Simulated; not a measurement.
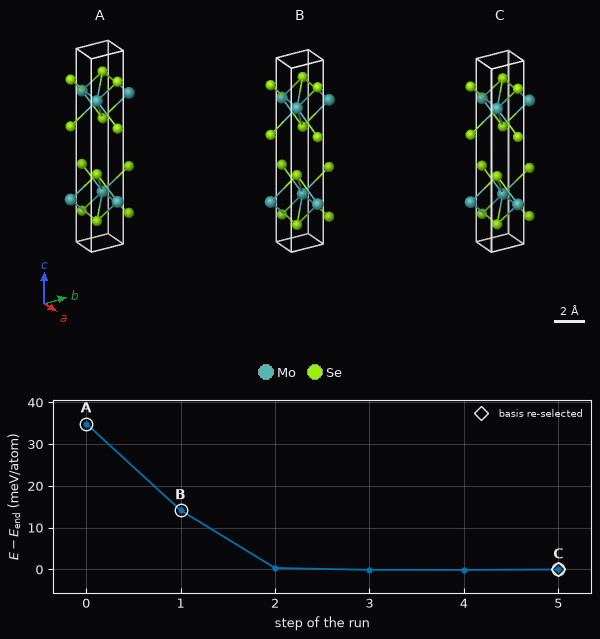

Frames of a relaxation of a crystal of MoSe2 (built on the 2H bulk host type), marked on the history of the run. A ball-and-stick model of the cell of the calculation, seen slightly off an axis.

The calculation used an electronic-structure code, DFT, PBE-D3(BJ), plane waves, PAW. (plane-wave cutoff 420 eV; k-point mesh 12 × 12 × 2; occupations fermi dirac; smearing width 0.02 eV; no spin polarisation; cell and atoms relaxed; force threshold 0.005 eV/Å)

Question: What happens along the run?

Answer: Over 4 accepted moves (5 points after the start) the energy falls by 35.0 meV per atom. The largest force component goes from 1.2 to 0.00039 eV/Å. Pressure: 6.01 GPa at the start and 0.00 GPa at the end. The SCF was repeated once at an unchanged geometry on a basis and grid sized afresh for the cell, which shifted the energy by 0.1 meV per atom at most. The largest moves relative to the cell, 0.13 Å, are those of Se atoms. Mo stays in place. Cell: a = b 3.247 → 3.277 Å (+0.9 %), c 13.437 → 12.732 Å (−5.2 %). Volume −3.5 %. Some distances before and after: Mo–Se 2.482 → 2.526 Å. The space group stays P6_3/mmc (No. 194). The run took 27 s on 2 threads of AMD EPYC 7R13 Processor (Zen 3) (shared host), peak memory 0.69 GiB. Energy changes below include the shifts from bases selected anew. From step 0 to 1: Se atoms move most (0.18 Å), volume −4.3 %, energy −20.8 meV per atom. From step 1 to 5: Se atoms move most (0.05 Å), volume +0.8 %, energy −14.2 meV per atom.
